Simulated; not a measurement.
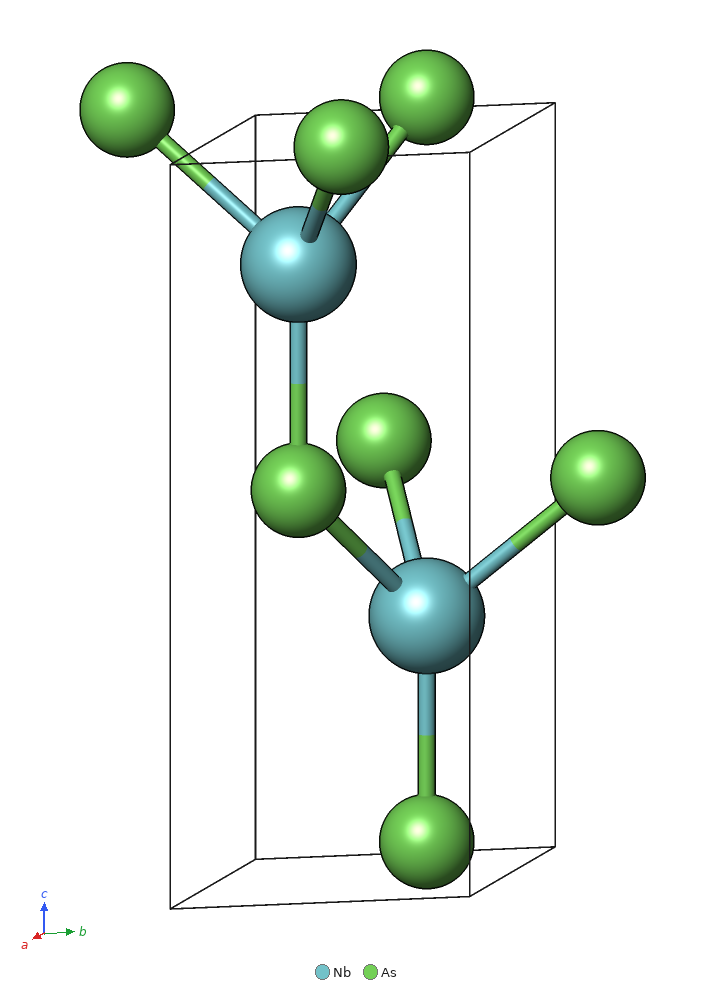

A ball-and-stick picture of a crystal structure, seen slightly off an axis. One conventional unit cell is framed, with atoms on its boundary repeated. Some atoms of the next cells are drawn as well. Cell: a = 3.41 Å, b = 3.41 Å, c = 8.34 Å, α = 90.00°, β = 90.00°, γ = 120.00°.

The structure was taken from a structure type filled with these elements by a generator (whether the compound takes this form wasn't checked). Earlier steps of the study may have refined or changed the cell and positions. It was run through an electronic-structure code as a DFT input.

### Give a description of the structure.

The solid is NbAs. It belongs to space group P6_3mc (No. 186) and has a primitive hexagonal lattice. Cell content 2 Nb, 2 As; Z = 2. Nb is coordinated by four As at about 2.5 Å. Each As atom has four Nb at about 2.5 Å around it. Some metal-metal contacts may not be counted. The bonds build a three-dimensional framework.

Level of theory and settings: DFT PBE, scalar-relativistic, plane waves, PAW, wavefunction cutoff 420 eV, k-grid 15×15×6, Gaussian smearing of 0.1 eV, no spin polarisation.

### Metal or not?

No gap: in this calculation bands cross the Fermi level.

### What are the atomic charges by Bader's partition?

Nb +0.86 e; As -0.86 e.

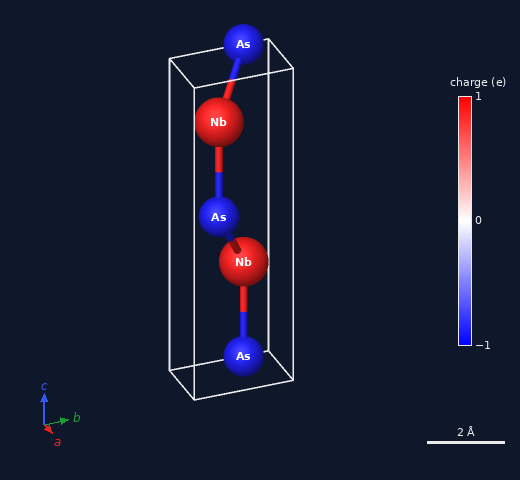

The atoms coloured by those charges. The run's cell of 4 atoms is drawn.

### Are forces and stress small enough to call this relaxed?

Yes. All forces vanish to within 0.01 eV/Å. The pressure is 0.0 GPa, close to zero.

The PBE single point behind this (4 atoms in its input) took 2 min on one thread of Arm Neoverse V2, with a peak memory of 0.62 GiB. Command: `dft run input.yaml --threads 1 --pin off --max-ram 2048MiB --backend cpu --events-out ev --progress --plain --runs-dir out`. The host was shared with other jobs. The program was a development build.
